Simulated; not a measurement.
# Au(111) / 1 layer Al(111) / Au(111): resistance against film thickness

How does the resistance across the layers grow with the film in Au(111) / 1 layer Al(111) / Au(111)?

Method: plane-wave DFT, PBEsol, PAW files; ballistic transport by layer matching (Landauer), zero bias.

## (1) The starting structure

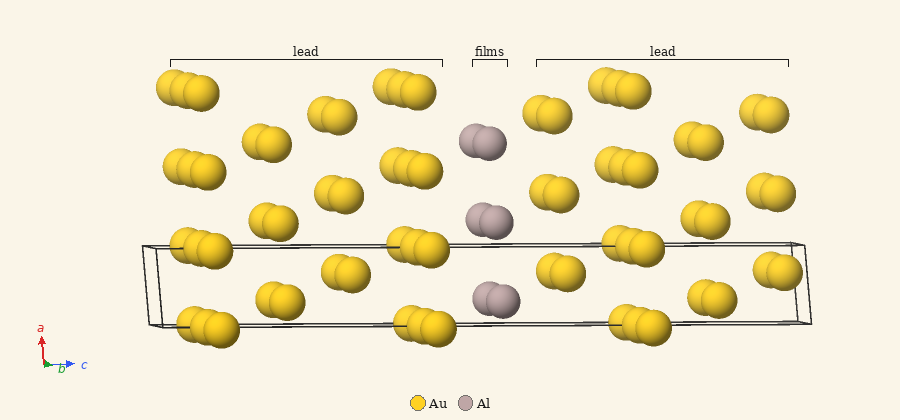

The starting structure, seen from the side, with the c axis across the page (gold yellow, aluminium light grey). 3×2×1 cells are drawn. Some periodic images of atoms are drawn too.

The cell holds 9 atoms: 8 Au and 1 Al. Its edges and angles: a = 2.884 Å, b = 2.884 Å, c = 21.139 Å, α = 90.0°, β = 90.0°, γ = 120.0°. It derives from Au and Al. Regions: lead, 8 atoms (8 Au); films, 1 atom (1 Al). The structure is stacked along c, and the current runs across the ab planes.

## (2) With 1 layer

The film is laid into the lead at the lead's in-plane lattice, and the cell closes on the lead's own image. The mesh across the current, 30×30, is finer than the density's, because channels open and close sharply across the zone. Energies from -1 to 1 eV in steps of 0.036 eV cover the slope of the Fermi function at 300 K, so the program can form a conductance.

File input.yaml:

```yaml
crystal:
  lattice:
    - [2.8837582304, 0.0, 0.0]
    - [-1.4418791152, 2.4974078859, 0.0]
    - [0.0, 0.0, 21.139150558]
  atoms:
    - { symbol: Au, position: [0.0, 0.0, 0.0556923687] }
    - { symbol: Au, position: [0.3333333333, 0.6666666667, 0.1670771062] }
    - { symbol: Au, position: [0.6666666667, 0.3333333333, 0.2784618437] }
    - { symbol: Au, position: [0.0, 0.0, 0.3898465812] }
    - { symbol: Al, position: [0.3333333333, 0.6666666667, 0.5] }
    - { symbol: Au, position: [0.6666666667, 0.3333333333, 0.6101534188] }
    - { symbol: Au, position: [0.0, 0.0, 0.7215381563] }
    - { symbol: Au, position: [0.3333333333, 0.6666666667, 0.8329228938] }
    - { symbol: Au, position: [0.6666666667, 0.3333333333, 0.9443076313] }
kpoints:
  mp_grid: { grid: [15, 15, 2] }
hamiltonian:
  xc: pbesol
scf:
  occupations: { method: fermi_dirac, width: 0.1 }
output:
  transmission: { leads: [[0, 1]], kmesh: [30, 30], e_range: [-1.0, 1.0], de: 0.036 }
  write_potential: true
  write_density: true
  volumetric_format: npy
  elf: true
```

The run is started by

```sh
dft run input.yaml --threads 4 --pin off --max-ram 8192MiB --backend cpu --events-out ev --progress --plain --runs-dir out
```

Numbers of over 12 decimals in the logs are rounded to 6 here.

Log:

```text
Engine: dft, aarch64-unknown-linux-gnu
Pseudopotentials: kind: paw
Pseudopotential: Au, paw, valence charge 19, recommended cutoff 420 eV (normal), Au.paw
Pseudopotential: Al, paw, valence charge 3, recommended cutoff 420 eV (normal), Al.paw
Functional definition: PBEsol
  exchange = pbesol_x
  correlation = pbesol_c
Crystal: 9 atoms, lattice volume = 152.242 Å³
Basis set: ecut = 420 eV, 2987 PW (Γ)
Bands: 93, of which v1, the nominal top of the filled ones, is band 78 counted from 1 (77 counted from 0)
Symmetry: 12 space group operations
Space group: P-3m1 (ITA 164), of the structure as read, at distance tolerance 5.3e-5 Å
k-points: 54 of 450
Non-local potential: Au, projectors of the file, l = 0: 3, l = 1: 2, l = 2: 2, l = 3: 1
Non-local potential: Al, projectors of the file, l = 0: 2, l = 1: 2, l = 2: 1
PAW form: soft (Blöchl's): semilocal exchange-correlation on the pseudo side does not see the compensation charge
PAW frozen core: Au, regenerated for the run's functional, and the local potential with it (the file was generated under x = pbe(κ = 0.804, μ = 0.219515), c = pbe(β = 0.066725))
PAW frozen core: Al, regenerated for the run's functional, and the local potential with it (the file was generated under x = pbe(κ = 0.804, μ = 0.219515), c = pbe(β = 0.066725))
PAW one-centre angular grid: Au, 590 points (default); XC on 64 Gauss nodes
PAW one-centre angular grid: Al, 110 points (default); XC on 64 Gauss nodes
Initial density: superposition of atomic densities (neutral atoms: chi_scale 0, normalization atom), corrected by the library's trained network
Initial wavefunctions: pseudopotential atomic-orbital guess
Functional: x = pbesol(κ = 0.804, μ = 0.123457), c = pbesol(β = 0.046)
SCF iter   1: F=—  HF=-104581.827286 eV  |F-HF|=—  |Δ(HF+E_count)|=         —  Δρ=6.74e-3  dr2=6.73e-1  ethr=1.77e-3  ⟨swp⟩=5.4  Hψ=16599  notcnv=0  defer=166
preconditioner: auto → Kerker (q_TF=auto, 2.736 Å⁻¹)  [metal: Δε(μ)=0.023 eV  Ē_g=9.918 eV  σ=0.100 eV  W_gap=0.06  n_scr=60 (ndim 8)  ℏωp=28.7 eV  f_vac=0.000  D(μ)=2.73/eV (n_scr^D=12)]
SCF iter   2: F=—  HF=-104581.809822 eV  |F-HF|=—  |Δ(HF+E_count)|=   1.75e-2  Δρ=2.91e-3  dr2=2.84e-1  ethr=4.34e-4  ⟨swp⟩=1.1  Hψ=5798  notcnv=0  defer=180
SCF iter   3: F=—  HF=-104581.802503 eV  |F-HF|=—  |Δ(HF+E_count)|=   7.32e-3  Δρ=7.97e-4  dr2=5.16e-2  ethr=1.83e-4  ⟨swp⟩=1.0  Hψ=4732  notcnv=0  defer=180
SCF iter   4: F=—  HF=-104581.801201 eV  |F-HF|=—  |Δ(HF+E_count)|=   1.30e-3  Δρ=4.21e-4  dr2=4.10e-3  ethr=3.33e-5  ⟨swp⟩=1.0  Hψ=4732  notcnv=0  defer=180
SCF iter   5: F=—  HF=-104581.801052 eV  |F-HF|=—  |Δ(HF+E_count)|=   1.49e-4  Δρ=1.63e-4  dr2=4.88e-4  ethr=2.65e-6  ⟨swp⟩=1.0  Hψ=4732  notcnv=0  defer=180
SCF iter   6: F=—  HF=-104581.801045 eV  |F-HF|=—  |Δ(HF+E_count)|=   6.70e-6  Δρ=5.45e-5  dr2=2.24e-5  ethr=3.15e-7  ⟨swp⟩=1.0  Hψ=4732  notcnv=0  defer=180
SCF iter   7: F=—  HF=-104581.801033 eV  |F-HF|=—  |Δ(HF+E_count)|=   1.23e-5  Δρ=1.97e-5  dr2=3.44e-6  ethr=1.44e-8  ⟨swp⟩=1.4  Hψ=4933  notcnv=0  defer=182
SCF iter   8: F=—  HF=-104581.801033 eV  |F-HF|=—  |Δ(HF+E_count)|=   3.02e-7  Δρ=5.70e-6  dr2=3.50e-7  ethr=2.22e-9  ⟨swp⟩=1.8  Hψ=5866  notcnv=0  defer=182
SCF iter   9: F=-104581.801033 eV  HF=-104581.801033 eV  |F-HF|=2.25e-8  |Δ(HF+E_count)|=   2.84e-8  Δρ=2.60e-6  dr2=2.64e-8  ethr=6.45e-11  ⟨swp⟩=8.4  Hψ=15464  notcnv=0
SCF 1 converged in 9 iterations: F = -104581.801033 eV  dr2 = 2.64e-8
  greatest PAW one-centre occupation: 1.001 electrons in one spin orbital (limit 2), on the Au atom at site 5 (counted from 0), in its partial waves of l = 0
transmission: 319 of 3185 steps passed
transmission: 638 of 3185 steps passed
[...]
transmission: 3185 of 3185 steps passed
SCF converged after 9 iterations
Free energy (F): -104581.801033 eV
Harris-Foulkes:  -104581.801033 eV  (|F-HF|=2.25e-8)
Internal energy: -104581.706719 eV  (E = F + TS)
E sigma→0 (E₀):  -104581.753876 eV
Entropy (-TS):   -0.094313 eV (-10.479 meV/atom)
Fermi energy:    19.332845 eV
--- Per-component energies (eV) ---
  E_band       = -1835.208189
  E_kinetic    = 4860.154482
  E_local      = -23047.272347  (includes V_loc(G=0)·N_el)
  E_nonlocal   = 629.381877
  E_hartree    = 10430.445400
  E_xc         = -1853.029845
  E_vxc        = -2227.379806  (∫ρ·V_xc dr)
  E_paw        = -76979.455327  (= ΣΔE_a)
  E_vpaw       = -2910.992202  (= ΣTr[D̂ρ^β])
  E_aug_tail   = 0.011499  (compensation charges beyond the density's cutoff)
  E_ewald      = -18624.437431
  E_core_change = 2.494972  (= ΣΔE_core)
  E_smearing   = -0.094313  (= −TS)
  E_closure    = 0.000000  (closes the sum)
  Σ components = -104581.801033   (vs F -104581.801033, Δ=0.00e0)
--- Band table (eV; the first three rows and the last of 54) ---
  k-point 0: bands = [... 74 lower, 16.6297, 16.8710, 16.9753, 16.9753, 17.2306, 17.2306, 17.3183, 21.1998, ... 11 higher]
  k-point 1: bands = [... 74 lower, 16.6280, 16.6280, 16.9761, 16.9761, 17.2303, 17.2303, 17.8251, 20.8632, ... 11 higher]
  k-point 2: bands = [... 74 lower, 16.5011, 16.6403, 16.9085, 16.9848, 17.2402, 17.8180, 18.2115, 21.3651, ... 11 higher]
  k-point 53: bands = [... 74 lower, 19.8924, 21.5737, 21.5737, 21.7468, 22.1424, 22.1424, 22.2750, 22.2750, ... 11 higher]
--- Transmission ---
  basis      : 61 plane waves across, 35 finite elements along
  points     : 91, standing for a mesh of 30 x 30
  filling    : by the input's occupations and mesh, since the crystals that have channels conduct as metals do. If one of these is a semiconductor, that mesh has misplaced its level
  energies   : 56 from -1.000000 to 0.980000 eV about the Fermi level, 0.036000 eV apart; the leads are filled to 0.000000 eV, and channels, transmission and decay are at 0.008000 eV
  crystal 0  : Au1, at the sites [0, 1], period 2.3546 Å, over 18.84 Å; its Hamiltonian steps by up to 4.6 meV
    offset         : up to 0.0000 Å between an atom of the period and one for which it stands
    filled         : 50.8 meV over the level at which it is neutral
    channels       : 7.966667e-1 a spin
    conductance    : 8.5446e14 S/m² at 300 K; may be off by some 0.0 % by where its bands' edges are placed, 4.1 % from the k-mesh, 0.1 % from the distance to neutral
    slowest decay  : 0.0901 /Å at (0.0667, 0.0000)
  junction   : crystal 0 to crystal 0, 0.70 to 19.48 Å
    transmission   : 7.124695e-1 a spin
    conductance    : 7.6496e14 S/m² at 300 K (7.3416e14 on every other point, 7.6485e14 on every other energy)
    error estimate : 0.0 % from the energy spacing and 0.0 % from band edges of the leads and from resonances (wavevectors taken as independent; lower de), 3.1 % from the k-mesh, 0.3 % from the steps of its leads' Hamiltonians or their offsets (lay more layers), 0.6 % from the distance to neutral
    resistance     : 1.3693e-4 Ω µm² beyond half of each lead's own
```

The job ended after 78 s (4 threads of Arm Neoverse V2, shared host; peak memory 0.86 GiB).

This step gave:

| Property | Result |
| --- | --- |
| free energy | -104581.8010 eV |
| energy at zero smearing | -104581.7539 eV |
| Fermi energy | 19.33 eV |
| cell area | 7.202 Å² |
| step of the lead's potential | 4.6 meV |
| ballistic conductance of the lead | 8.54e14 S/m² |
| estimated errors of the lead's conductance | 0, 4.1, 0.1 % (band edges, k-mesh, distance from neutral) |
| lead conductance per cell | 0.7942 G₀ |
| conductance of the junction | 7.65e14 S/m² |
| junction conductance per cell | 0.7110 G₀ |
| estimated errors of the junction's conductance | 0, 0, 3.1, 0.3, 0.6 % (energy step, band edges, k-mesh, leads' steps, distance from neutral) |
| area resistance that the stack adds (contact term taken off, spin by spin) | 0.1369 fΩ m² |

Per spin. Table of transmission, zone mean by energy, zero at the Fermi level:

```
energy (eV)  transmission, zone mean
     -1.000                    0.581
     -0.892                    0.595
     -0.784                    0.633
     -0.712                    0.628
     -0.604                    0.621
     -0.496                    0.633
     -0.388                    0.662
     -0.316                    0.696
     -0.208                    0.696
     -0.100                    0.702
      0.008                    0.712
      0.116                    0.715
      0.188                    0.742
      0.296                    0.752
      0.404                    0.752
      0.512                    0.745
      0.584                    0.737
      0.692                    0.736
      0.800                    0.747
      0.908                    0.749
```

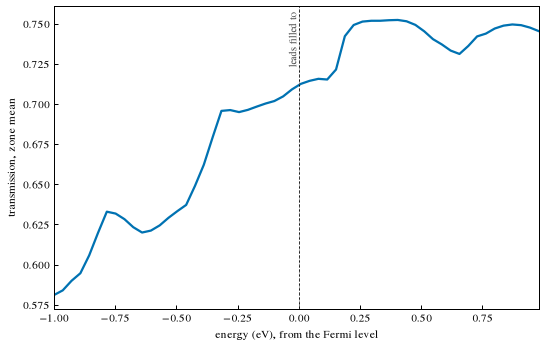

Transmission, zone mean against energy.

Per spin. Open channels, zone mean, lead against energy, zero at the Fermi level:

```
energy (eV)  open channels, zone mean, lead
     -1.000                           0.657
     -0.784                            0.71
     -0.604                           0.723
     -0.388                           0.763
     -0.208                           0.783
      0.008                           0.797
      0.188                           0.843
      0.404                           0.837
      0.584                           0.837
      0.800                           0.863
```

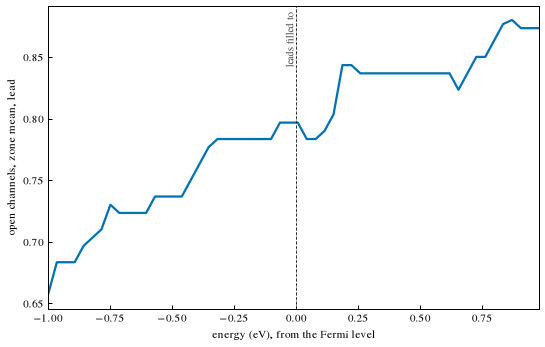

Open channels, zone mean, lead, plotted against energy.

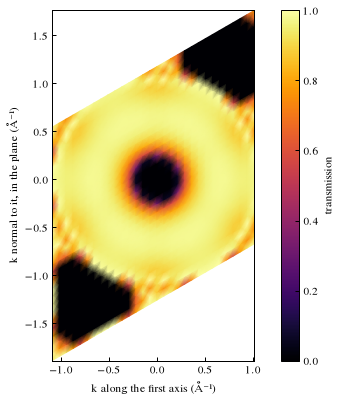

Transmission over k1 and k2. At 0.0080 eV from the Fermi level.

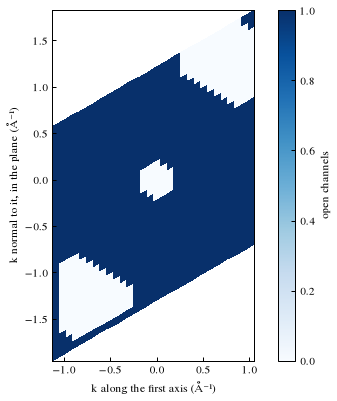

Open channels over k1 and k2. At 0.0080 eV from the Fermi level.

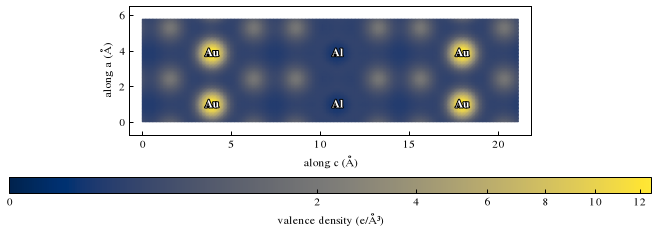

Valence density in the ca plane at fractional y = 0.667, with atoms of Au and Al within 0.2 Å of it. It is the smooth field of the valence electrons, not physical close to the nuclei. The colour scale is stretched toward low values.

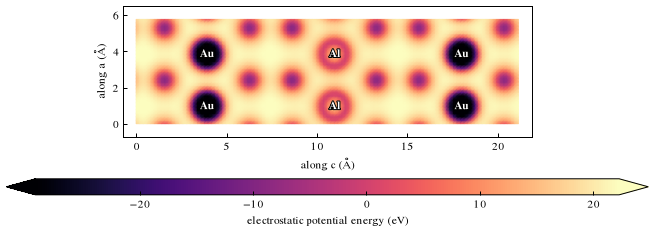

Electrostatic potential energy in the ca plane at fractional y = 0.667, with atoms of Au and Al within 0.2 Å of it. With pseudopotentials it is smooth inside the atoms' cores, unlike the true potential.

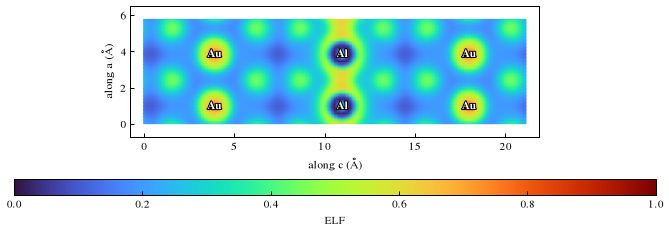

ELF in the ca plane at fractional y = 0.667, with atoms of Au and Al within 0.2 Å of it. It is the smooth field of the valence electrons, not physical close to the nuclei.

The lead's potential steps by 4.6 meV from period to period, small in itself. The program estimates the junction's conductance to 3.1 % from the k-mesh, 0.6 % from the leads' distance from neutral and 0.3 % from their steps.

By hand: 1/G − 1/G_lead = 1/0.7650 − 1/0.8545 = 0.137 fΩ m² with G in 10¹⁵ S/m².

## (3) With 3 layers, k-mesh 15×15×1, film layers 3

The stack now holds 3 film layers; the k-mesh follows the cell, and the energies span -0.27 to 0.27 eV.

System of this step: Au(111) / 3 layers Al(111) / Au(111). The cell holds 11 atoms: 8 Au and 3 Al. Cell: a = 2.884 Å, b = 2.884 Å, c = 25.798 Å, α = 86.8°, β = 93.2°, γ = 120.0°. It derives from Au and Al. Regions: lead, 8 atoms (8 Au); films, 3 atoms (3 Al). The structure is stacked along c, and the current runs across the ab planes.

File input.yaml:

```yaml
crystal:
  lattice:
    - [2.8837582304, 0.0, 0.0]
    - [-1.4418791152, 2.4974078859, 0.0]
    - [-1.4418791152, 0.8324692953, 25.7441919089]
  atoms:
    - { symbol: Au, position: [0.0152434301, 0.9847565699, 0.0457302902] }
    - { symbol: Au, position: [0.3790636236, 0.6209363764, 0.1371908707] }
    - { symbol: Au, position: [0.742883817, 0.257116183, 0.2286514511] }
    - { symbol: Au, position: [0.1067040105, 0.8932959895, 0.3201120316] }
    - { symbol: Al, position: [0.4701871826, 0.5298128174, 0.4105615479] }
    - { symbol: Al, position: [0.8333333333, 0.1666666667, 0.5] }
    - { symbol: Al, position: [0.196479484, 0.803520516, 0.5894384521] }
    - { symbol: Au, position: [0.5599626561, 0.4400373439, 0.6798879684] }
    - { symbol: Au, position: [0.9237828496, 0.0762171504, 0.7713485489] }
    - { symbol: Au, position: [0.2876030431, 0.7123969569, 0.8628091293] }
    - { symbol: Au, position: [0.6514232366, 0.3485767634, 0.9542697098] }
kpoints:
  mp_grid: { grid: [15, 15, 1] }
hamiltonian:
  xc: pbesol
scf:
  occupations: { method: fermi_dirac, width: 0.1 }
output:
  transmission:
    leads: [[0, 1]]
    kmesh: [30, 30]
    e_range: [-0.27, 0.27]
    de: 0.036
  write_potential: true
  write_density: true
  volumetric_format: npy
```

Log:

```text
[...]
--- Transmission ---
  basis      : 61 plane waves across, 39 finite elements along
  points     : 241, standing for a mesh of 30 x 30
[...]
filled         : 18.6 meV over the level at which it is neutral
    channels       : 7.966667e-1 a spin
[...]
slowest decay  : 0.0875 /Å at (-0.0667, 0.0667)
  junction   : crystal 0 to crystal 0, 0.70 to 24.09 Å
    transmission   : 7.421707e-1 a spin
[...]
resistance     : 8.6337e-5 Ω µm² beyond half of each lead's own
[key lines of the parts left out:]
SCF converged after 9 iterations
Free energy (F): -105630.962770 eV
Fermi energy:    17.259517 eV
```

The job ended after 86 s (4 threads; peak memory 1.1 GiB; 5.4 min of CPU time).

Numbers from this step:

| Quantity | Value |
| --- | --- |
| free energy | -105630.9628 eV |
| energy at zero smearing | -105630.9076 eV |
| Fermi energy | 17.26 eV |
| step of the lead's potential | 2.8 meV |
| ballistic conductance of the lead | 8.55e14 S/m² |
| estimated errors of the lead's conductance | 0, 4.2, 0.1 % (band edges, k-mesh, distance from neutral) |
| lead conductance per cell | 0.7944 G₀ |
| conductance of the junction | 7.96e14 S/m² |
| junction conductance per cell | 0.7398 G₀ |
| estimated errors of the junction's conductance | 0, 0, 3.5, 0.2, 0.1 % (energy step, band edges, k-mesh, leads' steps, distance from neutral) |
| area resistance that the stack adds (contact term taken off, spin by spin) | 0.08634 fΩ m² |

Per spin. Transmission, zone mean against energy, zero at the Fermi level:

```
energy (eV)  transmission, zone mean
     -0.270                    0.725
     -0.234                    0.727
     -0.198                    0.729
     -0.162                    0.731
     -0.126                    0.732
     -0.090                    0.734
     -0.054                    0.736
     -0.018                    0.739
      0.018                    0.742
      0.054                    0.743
      0.090                    0.741
      0.126                    0.743
      0.162                    0.745
      0.198                    0.756
      0.234                    0.771
      0.270                    0.776
```

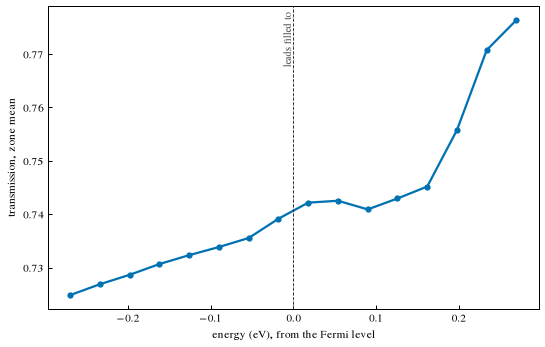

Transmission, zone mean, plotted against energy.

The conductance of the junction is 8.0e14 S/m², 4.0 % over the 7.6e14 S/m² of the last finished run, no more than the error estimates, leads' steps apart, of 3.1 and 3.5 % together.

## (4) With 5 layers, k-mesh 15×15×1, film layers 5

The stack now holds 5 film layers; the k-mesh follows the cell, and the energies span -0.27 to 0.27 eV.

System of this step: Au(111) / 5 layers Al(111) / Au(111). The cell holds 13 atoms: 8 Au and 5 Al. Cell: a = 2.884 Å, b = 2.884 Å, c = 30.395 Å, α = 92.7°, β = 87.3°, γ = 120.0°. It derives from Au and Al. Regions: lead, 8 atoms (8 Au); films, 5 atoms (5 Al). The structure is stacked along c, and the current runs across the ab planes.

input.yaml, the sections that differ from step 3:

```yaml
crystal:
  lattice:
    - [2.8837582304, 0.0, 0.0]
    - [-1.4418791152, 2.4974078859, 0.0]
    - [1.4418791152, -0.8324692953, 30.3492332598]
  atoms:
    - { symbol: Au, position: [0.987069532, 0.012930468, 0.038791404] }
    - { symbol: Au, position: [0.2945419294, 0.7054580706, 0.1163742119] }
    - { symbol: Au, position: [0.6020143267, 0.3979856733, 0.1939570199] }
    - { symbol: Au, position: [0.9094867241, 0.0905132759, 0.2715398278] }
    - { symbol: Al, position: [0.2172450049, 0.7827549951, 0.3482649854] }
    - { symbol: Al, position: [0.5252891691, 0.4747108309, 0.4241324927] }
    - { symbol: Al, position: [0.8333333333, 0.1666666667, 0.5] }
    - { symbol: Al, position: [0.1413774976, 0.8586225024, 0.5758675073] }
    - { symbol: Al, position: [0.4494216618, 0.5505783382, 0.6517350146] }
    - { symbol: Au, position: [0.7571799426, 0.2428200574, 0.7284601722] }
    - { symbol: Au, position: [0.06465234, 0.93534766, 0.8060429801] }
    - { symbol: Au, position: [0.3721247373, 0.6278752627, 0.8836257881] }
    - { symbol: Au, position: [0.6795971347, 0.3204028653, 0.961208596] }
# kpoints, hamiltonian, scf, output: as in step 3
```

Log:

```text
[...]
Crystal: 13 atoms, lattice volume = 218.573 Å³
Basis set: ecut = 420 eV, 4271 PW (Γ)
Bands: 101, of which v1, the nominal top of the filled ones, is band 84 counted from 1 (83 counted from 0)
Symmetry: 4 space group operations
k-points: 64 of 225
[...]
--- Transmission ---
  basis      : 61 plane waves across, 45 finite elements along
  points     : 241, standing for a mesh of 30 x 30
[...]
filled         : 31.4 meV over the level at which it is neutral
    channels       : 7.966667e-1 a spin
[...]
slowest decay  : 0.0890 /Å at (0.0667, 0.0000)
  junction   : crystal 0 to crystal 0, 0.70 to 28.69 Å
    transmission   : 6.834643e-1 a spin
[...]
resistance     : 2.0313e-4 Ω µm² beyond half of each lead's own
[key lines of the parts left out:]
SCF converged after 9 iterations
Free energy (F): -106680.061794 eV
Fermi energy:    15.855469 eV
```

It took 1.7 min on 4 threads; peak memory 1.3 GiB; 6.3 min of CPU time.

Numbers from this step:

| Property | Result |
| --- | --- |
| free energy | -106680.0618 eV |
| energy at zero smearing | -106679.9941 eV |
| Fermi energy | 15.86 eV |
| step of the lead's potential | 0.9 meV |
| estimated errors of the lead's conductance | 0, 4.2, 0.2 % (band edges, k-mesh, distance from neutral) |
| lead conductance per cell | 0.7946 G₀ |
| conductance of the junction | 7.28e14 S/m² |
| junction conductance per cell | 0.6770 G₀ |
| estimated errors of the junction's conductance | 0.1, 0, 4.1, 0.1, 0.8 % (energy step, band edges, k-mesh, leads' steps, distance from neutral) |
| area resistance that the stack adds (contact term taken off, spin by spin) | 0.2031 fΩ m² |

Per spin. Table of transmission, zone mean by energy, zero at the Fermi level:

```
energy (eV)  transmission, zone mean
     -0.270                    0.662
     -0.234                    0.664
     -0.198                    0.665
     -0.162                    0.665
     -0.126                    0.663
     -0.090                    0.662
     -0.054                    0.665
     -0.018                    0.674
      0.018                    0.683
      0.054                    0.685
      0.090                    0.683
      0.126                    0.676
      0.162                    0.683
      0.198                    0.704
      0.234                    0.711
      0.270                    0.710
```

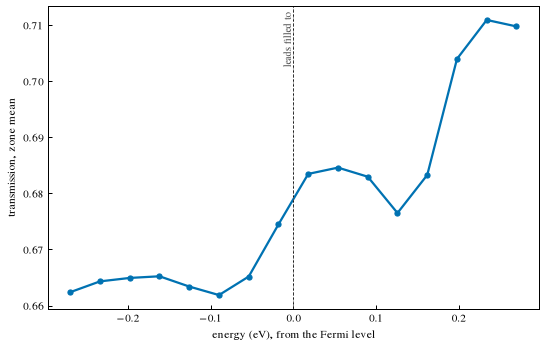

Transmission, zone mean, plotted against energy.

The conductance of the junction is 7.3e14 S/m², 8.5 % under the 8.0e14 S/m² of the last finished run.

(Part 1 of 2 ends here.)

[Logs are printed without paths, hosts, clocks, repeated set-up lines and the standing remarks that a program may print on its own settings, such as how far it seeks lower states.]

[Hosts, paths, dates, database ids (printed as entryN), source tags and the programs' standing remarks are cut or masked in the printed files.]
